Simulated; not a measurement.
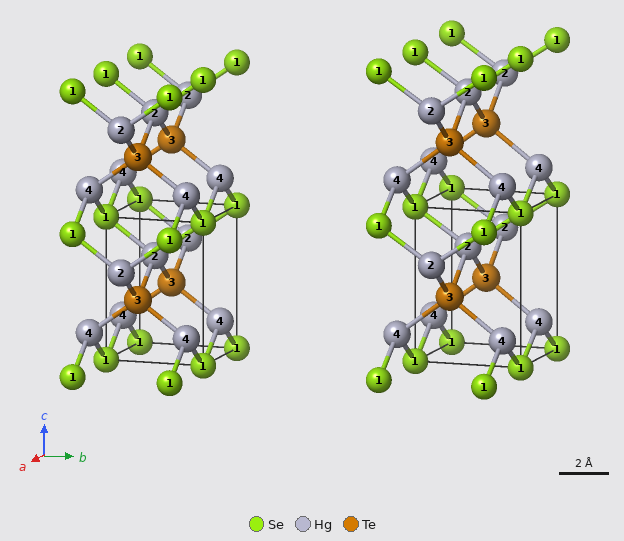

Two geometries of solid Hg2TeSe (a generated structure, set up in P-4m2), drawn at one scale. One is the start of a relaxation, the other its converged end. The picture is a ball-and-stick view of the cell of the calculation, repeated 2 × 1 × 2 with one cell outlined, seen slightly off an axis.

These are results of an electronic-structure code, DFT, PBE, plane waves, PAW, not measurements. Settings: plane-wave cutoff 420 eV; k-point mesh 6 × 6 × 4; occupations fermi dirac; smearing width 0.02 eV; no spin polarisation; cell and atoms relaxed; force threshold 0.005 eV/Å.

Which of the two is the end point?

Answer. The right one is the relaxed one. The largest moves relative to the cell, 0.096 Å, are those of Hg2 and Hg4. Hg4 goes along −c. Te and Se stay in place. The drawn cell changes as follows: a = b 4.214 → 4.574 Å (+8.5 %), c 5.960 → 6.440 Å (+8.1 %); the volume changes by +27.3 %. Some distances before and after: Hg2–Te3 2.581 → 2.853 Å, Se1–Hg2 2.581 → 2.743 Å. Bond angles that change, for instance: Se1–Hg4–Se1 109.5° → 113.0°, Hg2–Se1–Hg2 109.5° → 113.0°, Te3–Hg4–Te3 109.5° → 106.6°. The space group stays P-4m2 (No. 115). The energy falls by 329 meV per atom in 5 accepted moves (7 points after the start). Largest force component: 1.2 eV/Å at the start, 0.00066 eV/Å at the end. Pressure: 17.49 GPa at the start and 0.01 GPa at the end. The SCF was repeated twice at an unchanged geometry on a basis and grid sized afresh for the cell, which shifted the energy by 1.8 meV per atom at most. The run took of the order of 120 core-seconds on a shared host.
